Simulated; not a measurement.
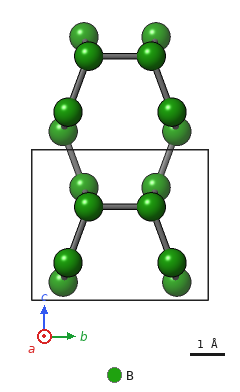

This is the input geometry for a relaxation of a crystal of B (a generated structure, set up in Imm2). A ball-and-stick model of the conventional cell (2 times the calculation's cell), repeated 1 × 1 × 2 with one cell outlined, seen along the a axis. Lengths and directions refer to the drawn axes.

These are results of an electronic-structure code, DFT PBE, scalar-relativistic, plane waves, PAW, not measurements.

Input
```yaml
crystal:
  lattice:
    - [-1.5522191749, 2.6333783926, 2.2512744271]
    - [1.5522191749, -2.6333783926, 2.2512744271]
    - [1.5522191749, 2.6333783926, -2.2512744271]
  atoms:
    - { symbol: B, position: [0.0436658607, 0.2485189419, 0.7951469187] }
    - { symbol: B, position: [0.4533720232, 0.2485189419, 0.2048530813] }
    - { symbol: B, position: [0.2978349758, 0.6201976756, 0.6776373003] }
    - { symbol: B, position: [0.9425603753, 0.6201976756, 0.3223626997] }
basis:
  ecutwfc: 420
kpoints:
  mp_grid: { grid: [18, 18, 18] }
hamiltonian:
  xc: pbe
scf:
  occupations: { method: gaussian, width: 0.1 }
output:
  forces: true
  stress: true
  eigenvalues: true
relax:
  adjacent_minimum: "off"
  f_tol: 0.01
  max_steps: 80
  cell: { stress_tol: 0.05 }
```

Command:
```bash
dft run input.yaml --threads 1 --pin off --max-ram 2560MiB --backend cpu --events-out ev --progress --plain --runs-dir out
```

Question: Where does the relaxation end?

Answer: The energy falls by 1.9 meV per atom in 9 accepted moves (13 points after the start). The largest force component goes from 0.038 to 0.00047 eV/Å. Pressure: −0.21 GPa at the start and 0.00 GPa at the end. The line search rejected the trial steps at points 3, 6 of the run, counted from 0. The SCF was repeated twice at an unchanged geometry on a basis and grid sized afresh for the cell, which shifted the energy by less than 0.05 meV per atom at most. The largest moves relative to the cell, 0.093 Å, are those of B3 and B4. B4 goes roughly along [0 −3 −1]. The drawn cell changes as follows: a 3.104 → 3.094 Å (−0.3 %), b 5.267 → 5.076 Å (−3.6 %), c 4.503 → 4.605 Å (+2.3 %); the volume changes by −1.8 %. Some distances before and after: B3–B4 1.871 → 1.987 Å, B1–B3 1.784 → 1.769 Å, B1–B4 1.662 → 1.667 Å. Among the angles between lasting bonds that change: B2–B3–B4 94.9° → 90.0°, B1–B3–B2 107.2° → 110.7°, B1–B3–B4 110.3° → 108.2°. The space group (tolerance 0.01 Å) goes from Imm2 (No. 44) to Imma (No. 74).

History of the run:

| step | E − E(0), meV/atom | largest force component, eV/Å | pressure, GPa | volume, Å³/atom | note |
| --- | --- | --- | --- | --- | --- |
| 0 | 0.00 | 0.0380 | -0.21 | 9.202 |  |
| 1 | -0.50 | 0.0344 | -0.06 | 9.154 |  |
| 2 | -0.68 | 0.0315 | 0.04 | 9.131 |  |
| 3 | 0.95 | 0.1634 | -1.36 | 9.126 | rejected |
| 4 | -0.94 | 0.0190 | -0.04 | 9.114 |  |
| 5 | -1.24 | 0.0460 | -0.19 | 9.073 |  |
| 6 | -1.20 | 0.0510 | 0.29 | 9.026 | rejected |
| 7 | -1.55 | 0.0446 | 0.04 | 9.052 |  |
| 8 | -1.78 | 0.0251 | 0.19 | 9.021 |  |
| 9 | -1.72 | 0.0084 | -0.62 | 9.093 |  |
| 10 | -1.89 | 0.0029 | 0.00 | 9.049 |  |
| 11 | -1.85 | 0.0031 | -0.01 | 9.049 | same geometry, new basis |
| 12 | -1.86 | 0.0005 | 0.00 | 9.041 |  |
| 13 | -1.85 | 0.0005 | 0.00 | 9.041 | same geometry, new basis |

Final geometry:

```
B
1.0
    -1.54711    2.53816    2.30236
     1.54711   -2.53816    2.30236
     1.54711    2.53816   -2.30236
B
4
Cartesian
  1.5471 1.5446 -1.1427
  0.0000 0.9936 1.1597
  1.5471 0.9934 0.5381
  0.0000 1.5447 2.8405
```

The end point in the same view:

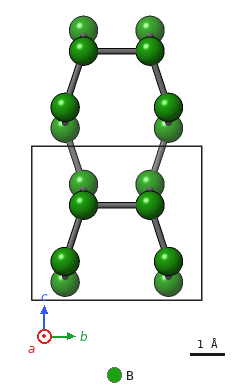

Time and hardware: the PBE cell relaxation behind this (4 atoms in its input) took 16 min on one thread of Arm Neoverse N1, with a peak memory of 0.73 GiB. The host was shared, and the program was a development build.
